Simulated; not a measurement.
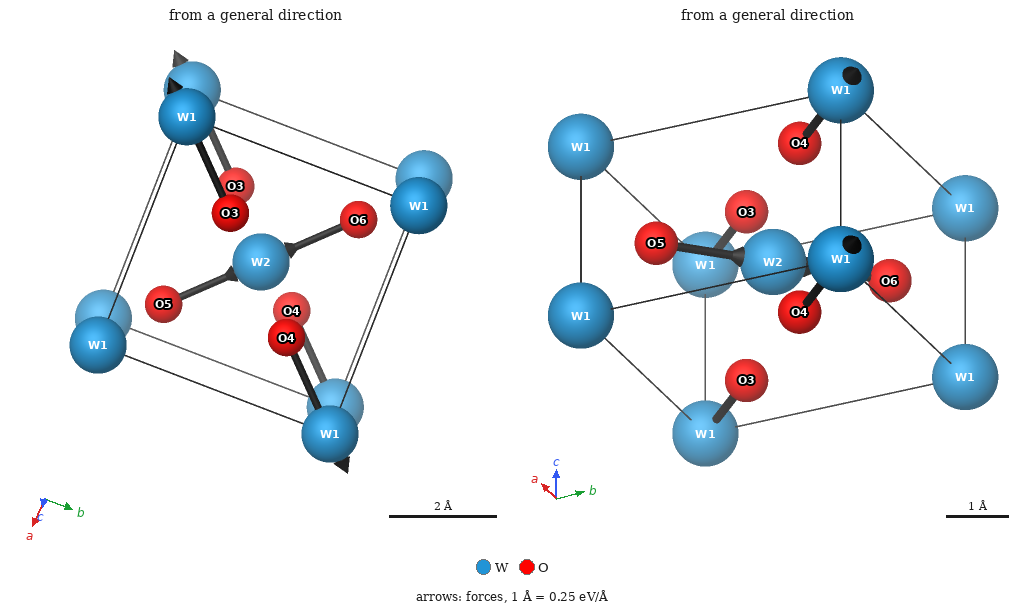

Shown here is a spheres-only view of the crystal, taken from two general directions. Atoms at the boundary of the simulation cell (the box) are drawn once for each face, edge or corner they touch. The arrows are the computed forces on the atoms.

System: WO2. Method used: DFT, PAW plane waves, PBE+U. It ran with a plane-wave cutoff of 420 eV, a 5×5×8 grid in reciprocal space, Fermi-Dirac smearing of 0.056 eV, U_eff = 1.83 eV on W d, collinear spins.

### Is this an equilibrium geometry?

No. The atoms still feel forces of up to about 0.62 eV/Å, far above a usual threshold of 0.01 to 0.03 eV/Å.

### Find the atom with the largest force.

All O atoms, about 0.62 eV/Å.

Shown is a generated cell, made by putting these elements into a known structure type (the compound may or may not exist in this form), as it stood before any relaxation. It went into a calculation with the program.

Timing: the run behind this (6 atoms in its input) took 2.1 min of wall time on one thread (processor not recorded). The program was a development build.
